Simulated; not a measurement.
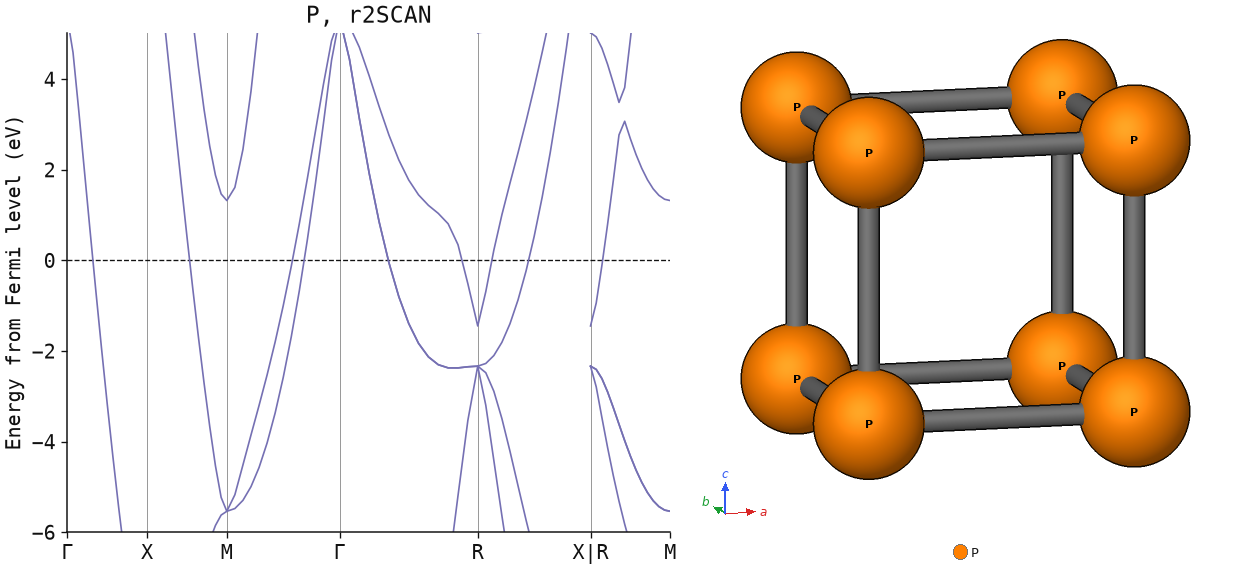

Band structure, beside the structure. Energies are counted from the Fermi level.

System: P, space group Pm-3m (No. 221), 1 atom in the cell.

```xyz
1
Lattice="2.4445 0.0000 0.0000 0.0000 2.4445 0.0000 0.0000 0.0000 2.4445" Properties=species:S:1:pos:R:3 pbc="T T T"
P     0.0000    0.0000    0.0000
```

DFT r2SCAN, scalar-relativistic, plane waves, PAW, no spin polarisation, 22×22×22 k mesh, 500 eV cutoff, Gaussian smearing of 0.1 eV.

Metal, semiconductor or insulator?

Answer. A metal: 3 bands cross the Fermi level along this path.

On which lines of the path do bands cross the Fermi level?

Answer. Bands cross the Fermi level on every line of the path.

The structure is an invented one, so it need not be a known or stable phase.

Time and hardware: the r2SCAN single point behind this needed 14 s (wall time) on one thread of Arm Neoverse V2, with a peak memory of 0.35 GiB. The host was shared, and the program was a development build.
